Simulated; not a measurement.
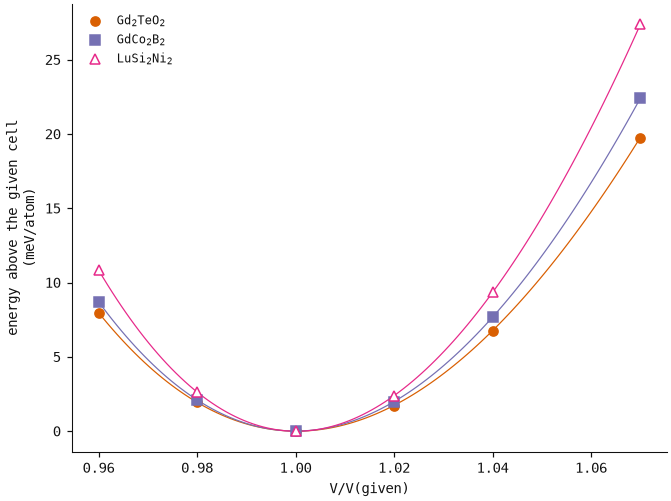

Calculation: plane-wave density functional theory, PAW datasets, Gaussian smearing 0.05 eV: equation of state, the given cell scaled in volume with shape and atoms relaxed at each volume; third-order Birch-Murnaghan fit. Level: PBE, spin-orbit.

| setting | value |
| --- | --- |
| PAW set | soft_2 |
| spin axis | z |
| wave cutoff | 420 eV |

Caption: Energy above the given cell against V/V(given), with one curve for each compound, for Gd₂TeO₂, GdCo₂B₂ and LuSi₂Ni₂ (all in space group I4/mmm (No. 139)).

Settings that differ: Gd2TeO2: k mesh 8×8×8; GdCo2B2: k mesh 12×12×12; LuSi2Ni2: k mesh 10×10×10; V(given) differs: Gd2TeO2 20.05 Å³/atom, GdCo2B2 12.10 Å³/atom, LuSi2Ni2 14.57 Å³/atom.

The fitted equilibrium volumes, smallest first, are GdCo₂B₂ 12.10, LuSi₂Ni₂ 14.57, Gd₂TeO₂ 20.06 Å³/atom. The fitted bulk moduli, smallest first, are Gd₂TeO₂ 73, GdCo₂B₂ 135, LuSi₂Ni₂ 138 GPa.

Caveats: in some of the runs the starting moments died away (LuSi2Ni2); stress loosely converged.

Cost: 18 of the runs behind this (inputs of 5 atoms) needed 79 s to 4.7 min of wall time each (median 99 s), on 4 threads of AMD EPYC 9R45 (Zen 5) or Intel Xeon 6975P-C (Granite Rapids). The hosts were shared, so the times are rough. The program was a development build.
